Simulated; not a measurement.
Geometry relaxation of AlCu₃

The run: geometry relaxation of AlCu₃ (Pmmm, 4 atoms in the cell). Method and program: DFT PBE, scalar-relativistic, plane waves, PAW, no spin polarisation.

The structure was made by a generator, so it may or may not be a known phase. Figures and captions count atoms from 1; the log counts them from 0 in places.

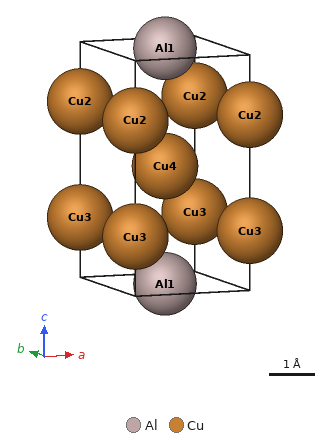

Fig. 1: The starting structure (spheres-only view of the cell of the calculation, seen slightly off an axis; atoms are numbered from 1 in the order of the input). An atom can appear more than once, as a periodic image.

## Input file
```yaml
crystal:
  lattice:
    - [2.7485479, 0.0, 0.0]
    - [0.0, 3.4441079, 0.0]
    - [0.0, 0.0, 5.3279018]
  atoms:
    - { symbol: Al, position: [0.5, 0.5, 0.0] }
    - { symbol: Cu, position: [0.0, 0.0, 0.746273] }
    - { symbol: Cu, position: [0.0, 0.0, 0.253727] }
    - { symbol: Cu, position: [0.5, 0.5, 0.5] }
basis:
  ecutwfc: 420
kpoints:
  mp_grid: { grid: [16, 14, 10] }
hamiltonian:
  xc: pbe
scf:
  occupations: { method: gaussian, width: 0.1 }
output:
  forces: true
  stress: true
  eigenvalues: true
  write_density: true
  write_potential: true
  elf: true
  volumetric_format: npy
relax:
  adjacent_minimum: "off"
  f_tol: 0.01
  max_steps: 80
  cell: { stress_tol: 0.05 }
```

Launched with:
```bash
dft run input.yaml --threads 1 --pin off --max-ram 3072MiB --backend cpu --events-out ev --progress --plain --runs-dir out
```

## What the program printed
```
Engine: dft, aarch64-unknown-linux-gnu
Pseudopotentials: kind: paw
Pseudopotential: Al, paw, valence charge 3, recommended cutoff 420 eV (normal), Al.paw
Pseudopotential: Cu, paw, valence charge 19, recommended cutoff 420 eV (normal), Cu.paw
Functional definition: PBE
  parameter kappa = 0.804
  parameter beta = 0.06672455060314922
  exchange = pbe_x(kappa = kappa, mu = beta*pi^2/3)
  correlation = pbe_c(beta = beta)
Crystal: 4 atoms, lattice volume = 50.435 Å³
Basis set: ecut = 420 eV, 999 PW (Γ), exchange–correlation on 40×48×72 points (8 copies of the dense FFT grid, shifted against one another)
Bands: 36, of which v1, the nominal top of the filled ones, is band 30 counted from 1 (29 counted from 0)
Symmetry: 8 space group operations
Space group: Pmmm (ITA 47), of the structure as read, at distance tolerance 3.7e-5 Å
k-points: 432 of 2240
Non-local potential: Al, projectors of the file, l = 0: 2, l = 1: 2, l = 2: 1
Non-local potential: Cu, projectors of the file, l = 0: 3, l = 1: 2, l = 2: 3, l = 3: 1
PAW form: soft (Blöchl's): semilocal exchange-correlation on the pseudo side does not see the compensation charge
PAW one-centre angular grid: Al, 110 points (default); XC on 64 Gauss nodes
PAW one-centre angular grid: Cu, 590 points (default); XC on 64 Gauss nodes
Initial density: superposition of atomic densities (neutral atoms: chi_scale 0, normalization atom), corrected by the library's trained network
Initial wavefunctions: pseudopotential atomic-orbital guess
Functional: x = pbe(κ = 0.804, μ = 0.2195149727645171), c = pbe(β = 0.06672455060314922)
SCF iter   1: F=—  HF=-20413.588360 eV  |F-HF|=—  |Δ(HF+E_count)|=         —  Δρ=5.44e-3  dr2=1.61e-2  ethr=1.77e-3  ⟨swp⟩=5.3  Hψ=53454  notcnv=0  defer=115
preconditioner: auto → Kerker (q_TF=auto, 2.808 Å⁻¹)  [metal: Δε(μ)=0.014 eV  Ē_g=8.621 eV  σ=0.100 eV  W_gap=0.08  n_scr=16 (ndim 8)  ℏωp=31.4 eV  f_vac=0.000  D(μ)=1.18/eV (n_scr^D=4)]
SCF iter   2: F=—  HF=-20413.586747 eV  |F-HF|=—  |Δ(HF+E_count)|=   1.61e-3  Δρ=1.44e-3  dr2=2.88e-3  ethr=2.68e-5  ⟨swp⟩=2.3  Hψ=24397  notcnv=0  defer=139
SCF iter   3: F=—  HF=-20413.586240 eV  |F-HF|=—  |Δ(HF+E_count)|=   5.07e-4  Δρ=1.23e-3  dr2=1.64e-3  ethr=4.80e-6  ⟨swp⟩=1.7  Hψ=20032  notcnv=0  defer=139
SCF iter   4: F=—  HF=-20413.585965 eV  |F-HF|=—  |Δ(HF+E_count)|=   2.75e-4  Δρ=3.37e-4  dr2=1.03e-4  ethr=2.74e-6  ⟨swp⟩=1.8  Hψ=17285  notcnv=0  defer=139
SCF iter   5: F=—  HF=-20413.585952 eV  |F-HF|=—  |Δ(HF+E_count)|=   1.29e-5  Δρ=1.17e-4  dr2=5.91e-6  ethr=1.72e-7  ⟨swp⟩=2.0  Hψ=22183  notcnv=0  defer=139
SCF iter   6: F=—  HF=-20413.585999 eV  |F-HF|=—  |Δ(HF+E_count)|=   4.72e-5  Δρ=7.39e-5  dr2=2.03e-6  ethr=9.85e-9  ⟨swp⟩=2.0  Hψ=23261  notcnv=0  defer=139
SCF iter   7: F=—  HF=-20413.585999 eV  |F-HF|=—  |Δ(HF+E_count)|=   3.06e-7  Δρ=2.94e-5  dr2=3.79e-7  ethr=3.38e-9  ⟨swp⟩=2.0  Hψ=22198  notcnv=0  defer=139
SCF iter   8: F=-20413.585999 eV  HF=-20413.585999 eV  |F-HF|=8.19e-9  |Δ(HF+E_count)|=   4.78e-8  Δρ=5.87e-6  dr2=1.57e-8  ethr=1.67e-10  ⟨swp⟩=10.4  Hψ=101952  notcnv=0
SCF 1 converged in 8 iterations: F = -20413.585999 eV  dr2 = 1.57e-8
  greatest PAW one-centre occupation: 1.000 electrons in one spin orbital (limit 2), on the Cu atom at site 3 (counted from 0), in its partial waves of l = 0
relax step   1: F+E_penalty+E_count = -20413.58599898 eV  Δ(F+E_penalty+E_count) = +0.000e0 eV  max|allowed force component| = 4.076e-3 eV/Å  Δτ_max = 0.0000 Å  P = -0.018 GPa  Ω = 50.435 Å³  (8 SCF iters, dr2 threshold 1.00e-7 eV, accepted)
Initial density: handed on by an earlier stage of this run
Initial wavefunctions: pseudopotential atomic-orbital guess (no wavefunctions were taken with the density)
iter 1 solved again at ethr=1.42e-8 eV; its pass at ethr=3.10e-3 eV (dr2=8.50e-6 eV) is discarded
SCF iter   1: F=—  HF=-20413.585957 eV  |F-HF|=—  |Δ(HF+E_count)|=         —  Δρ=6.06e-6  dr2=1.40e-8  ethr=1.42e-8  ⟨swp⟩=3.0  Hψ=96429  notcnv=0
preconditioner: auto → Kerker (q_TF=auto, 2.808 Å⁻¹)  [metal: Δε(μ)=0.018 eV  Ē_g=8.595 eV  σ=0.100 eV  W_gap=0.10  n_scr=16 (ndim 8)  ℏωp=31.4 eV  f_vac=0.000  D(μ)=1.19/eV (n_scr^D=4)]
SCF iter   2: F=—  HF=-20413.585999 eV  |F-HF|=—  |Δ(HF+E_count)|=   4.23e-5  Δρ=4.91e-6  dr2=1.30e-8  ethr=2.33e-11  ⟨swp⟩=2.2  Hψ=28714  notcnv=0
SCF iter   3: F=—  HF=-20413.585999 eV  |F-HF|=—  |Δ(HF+E_count)|=   1.72e-9  Δρ=2.49e-6  dr2=3.96e-9  ethr=2.16e-11  ⟨swp⟩=1.0  Hψ=15553  notcnv=0
SCF iter   4: F=—  HF=-20413.585999 eV  |F-HF|=—  |Δ(HF+E_count)|=   1.13e-9  Δρ=7.13e-7  dr2=3.09e-10  ethr=6.60e-12  ⟨swp⟩=2.0  Hψ=23313  notcnv=0
SCF iter   5: F=—  HF=-20413.585999 eV  |F-HF|=—  |Δ(HF+E_count)|=  6.18e-11  Δρ=6.87e-7  dr2=2.11e-10  ethr=1.00e-12  ⟨swp⟩=2.1  Hψ=22851  notcnv=0
SCF iter   6: F=-20413.585999 eV  HF=-20413.585999 eV  |F-HF|=2.91e-11  |Δ(HF+E_count)|=  4.00e-11  Δρ=1.81e-7  dr2=2.35e-11  ethr=1.00e-12  ⟨swp⟩=4.0  Hψ=69881  notcnv=0
SCF 2 converged in 6 iterations: F = -20413.585999 eV  dr2 = 2.35e-11
relax step   2: F+E_penalty+E_count = -20413.58599899 eV  Δ(F+E_penalty+E_count) = -4.424e-9 eV  max|allowed force component| = 4.102e-3 eV/Å  Δτ_max = 0.0000 Å  P = -0.018 GPa  Ω = 50.435 Å³  stress off target by 2.99e-2 GPa  SCF on the basis re-selected at this cell (its energy is not comparable with the rows above)  (6 SCF iters)
```

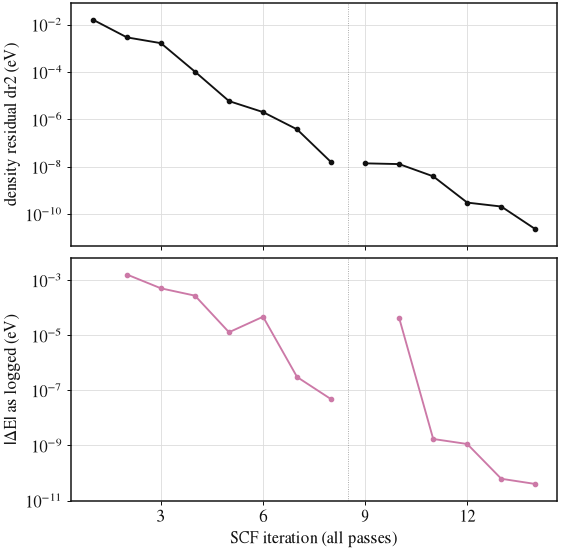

Fig. 2: Convergence of the self-consistent field: density residual dr2 and size of the energy change against the SCF iteration. The dotted lines part the SCF passes of the relaxation: geometry steps, rejected trials and re-solves on a re-selected basis. The passes take 8 and 6 iterations.

```
basis re-selected at this cell: Δ(F+E_penalty+E_count) = -4.424e-9 eV, ΔP = -0.000 GPa vs the last step (what re-selecting the basis moved, of the pressure what is left beyond the Pulay correction that the steps carried, after the strain that the cell walked since its last selection, with what the two solves' SCF thresholds leave and, on support functions, any second-order correction that the steps lacked; it is no measure of the basis error at this ecutwfc). This SCF's stress stands 2.99e-2 GPa from its target on what of the cell is left free (relax.cell.stress_tol is 5.00e-2 GPa) and its largest allowed force component is 4.10e-3 eV/Å (relax.f_tol is 1.00e-2 eV/Å): within both
SCF converged after 6 iterations
Free energy (F): -20413.585999 eV
Harris-Foulkes:  -20413.585999 eV  (|F-HF|=2.91e-11)
Internal energy: -20413.580065 eV  (E = F + TS)
E sigma→0 (E₀):  -20413.583032 eV
Entropy (-TS):   -0.005934 eV (-1.483 meV/atom)
Fermi energy:    14.591703 eV
--- Per-component energies (eV) ---
  E_band       = -1194.433940
  E_kinetic    = 923.382161
  E_local      = -14617.022779  (includes V_loc(G=0)·N_el)
  E_nonlocal   = 1176.817386
  E_hartree    = 6527.516150
  E_xc         = -309.342408
  E_vxc        = -376.932866  (∫ρ·V_xc dr)
  E_paw        = -5454.049150  (= ΣΔE_a)
  E_vpaw       = -1355.710552  (= ΣTr[D̂ρ^β])
  E_aug_tail   = 0.000787  (compensation charges beyond the density's cutoff)
  E_ewald      = -8660.882212
  E_smearing   = -0.005934  (= −TS)
  E_closure    = -0.000000  (closes the sum)
  Σ components = -20413.585999   (vs F -20413.585999, Δ=0.00e0)
--- Forces (eV/Å), atoms counted from 1 ---
  atom   1  Al     0.00000000     0.00000000     0.00000000
  atom   2  Cu     0.00000000     0.00000000     0.00410185
  atom   3  Cu     0.00000000     0.00000000    -0.00410185
  atom   4  Cu     0.00000000     0.00000000     0.00000000
  max |Σ_I F_I| component: 1.26e-29 eV/Å
--- Stress (GPa, compression-positive) ---
        0.002623       0.000000       0.000000
        0.000000      -0.029852       0.000000
        0.000000       0.000000      -0.026829
  P = ⅓ Tr σ = -0.0180 GPa (-0.180 kbar)
--- Band table (eV; the first three rows and the last of 432) ---
  k-point 0: bands = ["-98.5037", "-98.5010", "-98.1229", "-55.9026", "-55.8975", "-55.8671", "-55.8473", "-55.8439", "-55.8330", "-55.5592", "-55.4696", "-55.4372", "4.1320", "8.7916", "9.2624", "9.9547", "10.2911", "10.6690", "10.8788", "11.1964", "11.2600", "11.4232", "11.7305", "11.7758", "11.7993", "12.0781", "12.2633", "12.4358", "12.5521", "13.2028", "15.8195", "19.7354", "22.0403", "22.8034", "23.2356", "23.9882"]
  k-point 1: bands = ["-98.5036", "-98.5011", "-98.1228", "-55.9025", "-55.8976", "-55.8663", "-55.8473", "-55.8440", "-55.8339", "-55.5592", "-55.4696", "-55.4372", "4.1814", "8.3154", "9.5756", "9.9884", "10.3435", "10.6862", "10.8607", "11.1963", "11.2632", "11.4346", "11.7255", "11.7730", "11.7964", "12.0324", "12.2516", "12.3828", "12.5539", "13.4499", "15.9223", "19.7313", "21.4253", "22.8678", "23.2330", "23.9146"]
  k-point 2: bands = ["-98.5034", "-98.5013", "-98.1228", "-55.9023", "-55.8979", "-55.8639", "-55.8471", "-55.8442", "-55.8362", "-55.5592", "-55.4696", "-55.4372", "4.3260", "7.6312", "9.8110", "10.0644", "10.4918", "10.7357", "10.8125", "11.1963", "11.2719", "11.4671", "11.7123", "11.7636", "11.7866", "11.9125", "12.2199", "12.3059", "12.5584", "14.1011", "16.2143", "19.7204", "20.5064", "21.9988", "23.0550", "23.8376"]
  k-point 431: bands = ["-98.5010", "-98.5004", "-98.1214", "-55.9003", "-55.8979", "-55.8709", "-55.8682", "-55.8505", "-55.8449", "-55.5580", "-55.4687", "-55.4591", "9.6170", "9.6437", "10.1328", "10.1883", "10.2364", "10.7161", "10.8386", "10.9576", "11.0946", "11.2328", "11.5951", "11.8186", "11.8851", "12.2760", "12.5682", "14.4779", "14.4998", "14.7003", "14.8464", "15.1279", "15.5245", "17.2947", "17.8891", "24.1058"]
--- Relaxed structure (1 steps of the walk, 1 accepted, 1 SCFs on fresh bases) ---
  F+E_penalty+E_count = -20413.58599899 eV   max|allowed force component| = 4.102e-3 eV/Å   (the final SCF, on the basis selected at the relaxed cell)
  cell:  # Å, volume = 50.4355 Å³
    - [2.7485479, 0.0, 0.0]
    - [0.0, 3.4441079, 0.0]
    - [0.0, 0.0, 5.3279018]
  atoms:
    - { symbol: Al, position: [0.5, 0.5, 0.0] }
    - { symbol: Cu, position: [0.0, 0.0, 0.746273] }
    - { symbol: Cu, position: [0.0, 0.0, 0.253727] }
    - { symbol: Cu, position: [0.5, 0.5, 0.5] }
```

## Trajectory as extended XYZ (Å, eV, eV/Å), 2 frames, from step=1 to step=2
```
4
Lattice="2.7485 0.0000 0.0000 0.0000 3.4441 0.0000 0.0000 0.0000 5.3279" Properties=species:S:1:pos:R:3:forces:R:3 step=1 energy=-20413.58600 pressure_GPa=-0.02
Al    1.3743    1.7221    0.0000    0.0000   0.0000   0.0000
Cu    0.0000    0.0000    3.9761    0.0000   0.0000   0.0041
Cu    0.0000    0.0000    1.3518    0.0000   0.0000  -0.0041
Cu    1.3743    1.7221    2.6640    0.0000   0.0000   0.0000
4
Lattice="2.7485 0.0000 0.0000 0.0000 3.4441 0.0000 0.0000 0.0000 5.3279" Properties=species:S:1:pos:R:3:forces:R:3 step=2 energy=-20413.58600 pressure_GPa=-0.02
Al    1.3743    1.7221    0.0000    0.0000   0.0000   0.0000
Cu    0.0000    0.0000    3.9761    0.0000   0.0000   0.0041
Cu    0.0000    0.0000    1.3518    0.0000   0.0000  -0.0041
Cu    1.3743    1.7221    2.6640    0.0000   0.0000   0.0000
```

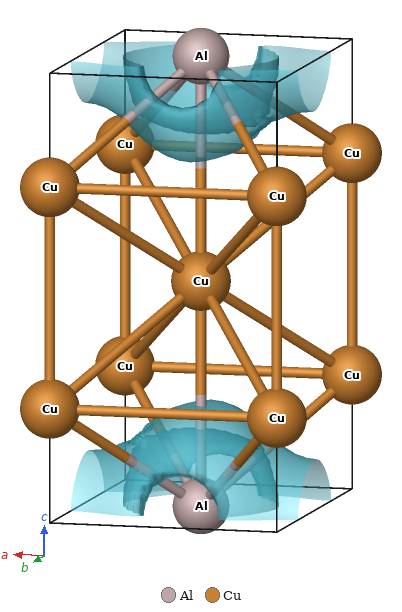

Fig. 3: Isosurface of the electron localisation function at 0.5 (cyan), seen at an oblique angle. Only the valence region is drawn (cores and ρ < 0.01 e/Å³ removed). Sticks mark near contacts. The outline is the cell set on symmetry axes. Values along some short contacts: Cu–Cu (2.56 Å): the ELF is about 0.25 at the midpoint; no shared electron pair. The fields are those of the smooth PAW valence density.

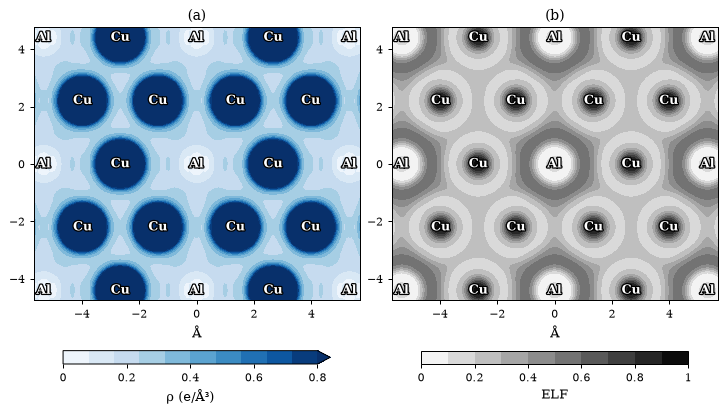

Fig. 4: (a) valence pseudo-density; (b) ELF on the (11̄0) plane of the conventional cell. Atoms in the plane: Al and Cu. Cu–Cu (2.56 Å): ρ is about 0.26 e/Å³ halfway; the ELF is about 0.25 at the midpoint; no localised pair between them. Al–Cu (2.58 Å): ρ is about 0.26 e/Å³ halfway; the ELF is about 0.40 at the midpoint, as expected for nearly free electrons, as in a simple metal. Cu–Cu (2.62 Å): ρ is about 0.25 e/Å³ halfway; the ELF is about 0.25 at the midpoint; no shared electron pair. Al–Cu (2.66 Å): ρ at the midpoint is about 0.27 e/Å³, with its minimum of 0.2 e/Å³ about 1.2 Å from Al; the ELF is about 0.40 at the midpoint (metallic bonding. Cu–Cu (2.70 Å): the density is about 0.29 e/Å³ at the midpoint, with its minimum of 0.23 e/Å³ about 1.2 Å from Cu; the ELF is about 0.25 at the midpoint; no localised pair between them. Away from the nuclei the density in this plane falls to 0.2 e/Å³ at its lowest. The strong features right at Cu lie inside the PAW spheres (semicore, d or f shells) and say nothing about bonding.

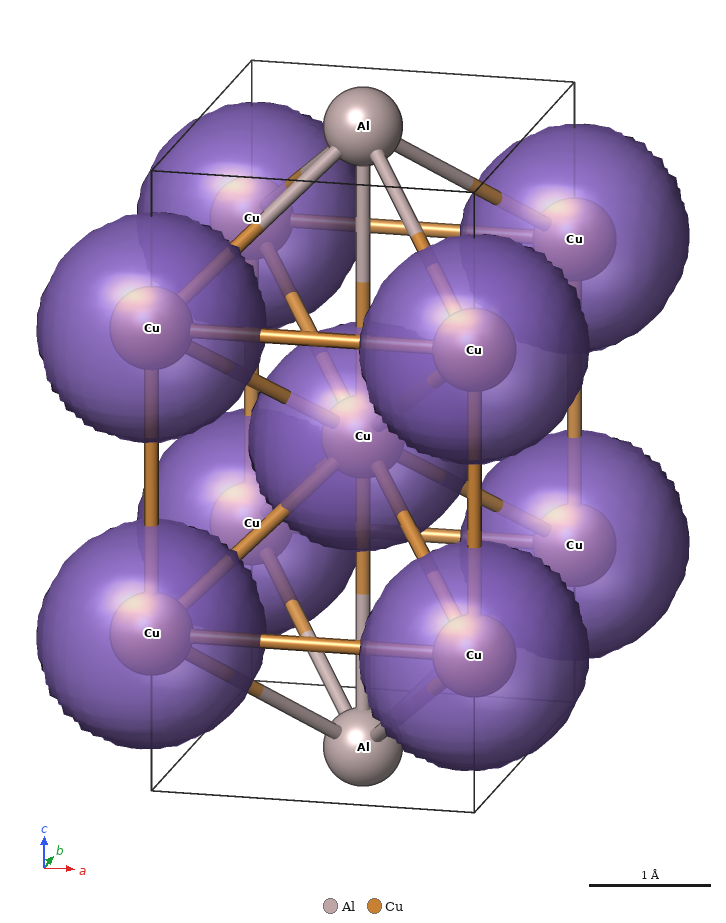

Fig. 5: Isosurface of the valence electron density at 0.5 e/Å³ (purple), seen slightly off an axis. Sticks mark near contacts. The outline is the cell set on symmetry axes. At this value the density breaks into separate islands; it holds about 85 % of the electrons treated as valence (semicore included). It is pinched off along the Cu–Cu (2.56 Å), Al–Cu (2.58 Å), Al–Al (2.75 Å) and Cu–Cu (2.62 Å) contacts. On the grid the lowest density along these lines, outside the cores, is 0.26 e/Å³ (Cu–Cu, 2.56 Å), 0.23 e/Å³ (Al–Cu, 2.58 Å), 0.22 e/Å³ (Al–Al, 2.75 Å) and 0.25 e/Å³ (Cu–Cu, 2.62 Å).

## Key numbers

- outcome: converged
- space group (tolerance 0.01 Å): Pmmm (47)
- electrons treated: 60
- free energy: −20413.5860 eV
- Fermi energy: 14.592 eV
- gap on the k-point mesh: none (metallic)
- pressure: −0.02 GPa
- final volume: 50.44 Å³
- largest force (length of the vector) at the end: 0.004 eV/Å
- final cell: a = 2.749 Å, b = 3.444 Å, c = 5.328 Å, α = 90.00°, β = 90.00°, γ = 90.00°
- hardware: 1 thread of Arm Neoverse V2, 128 GiB of memory available, shared host
- wall time: 93 s
- peak memory: 0.78 GiB
